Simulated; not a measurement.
Structure (in its standard cell), the input geometry of an electronic-structure calculation (not necessarily at equilibrium):

```xyz
4
Lattice="3.7264 0.0000 0.0000 -1.8632 3.2271 0.0000 0.0000 0.0000 12.3168" Properties=species:S:1:pos:R:3 pbc="T T T"
Pm    0.0000    0.0000    0.0264
Pm    0.0000    0.0000    6.1848
Pm    0.0000    2.1514    3.0528
Pm    1.8632    1.0757    9.2111
```

> What does the kinematic electron diffraction pattern along [210] look like at 200 kV (B = 1 Å²)?

The spots form a rectangular net whose two shortest vectors correspond to d = 6.16 Å and 1.86 Å, 90.0° apart. They are 0 0 2 (itself too weak to see) and -1 2 0. The pattern has symmetry 2mm. A glide plane extinguishes reflections such as 1 -2 -1, 1 -2 1, 1 -2 -3; a screw axis and a glide plane both extinguish reflections such as 0 0 1, 0 0 3, 0 0 5; reflections such as 0 0 2, 1 -2 -2, 1 -2 2 are allowed by the space group alone, but for these atoms absent or too weak to see.

Strongest reflections with d > 0.80 Å, one of each family (|F|² from tabulated Gaussian fits of the electron scattering factors, times a small damping for the curvature of the Ewald sphere):

| hkl | d (Å) | I (strongest = 100) |
| --- | --- | --- |
| 0 0 4 | 3.079 | 100 |
| 1 -2 0 | 1.863 | 40 |
| 1 -2 4 | 1.594 | 28 |
| 0 0 8 | 1.540 | 26 |
| 1 -2 8 | 1.187 | 12 |
| 0 0 12 | 1.026 | 8 |

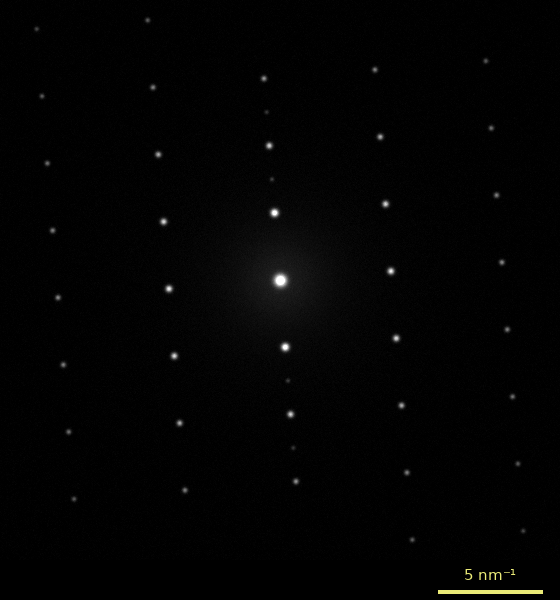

Calculated pattern, seen from the source side with [210] pointing towards the source.

Time and hardware: a run of the calculation behind this (4 atoms in its input, 2 SCF iterations) took 4.1 min on 2 threads (processor not recorded). The program was a development build.
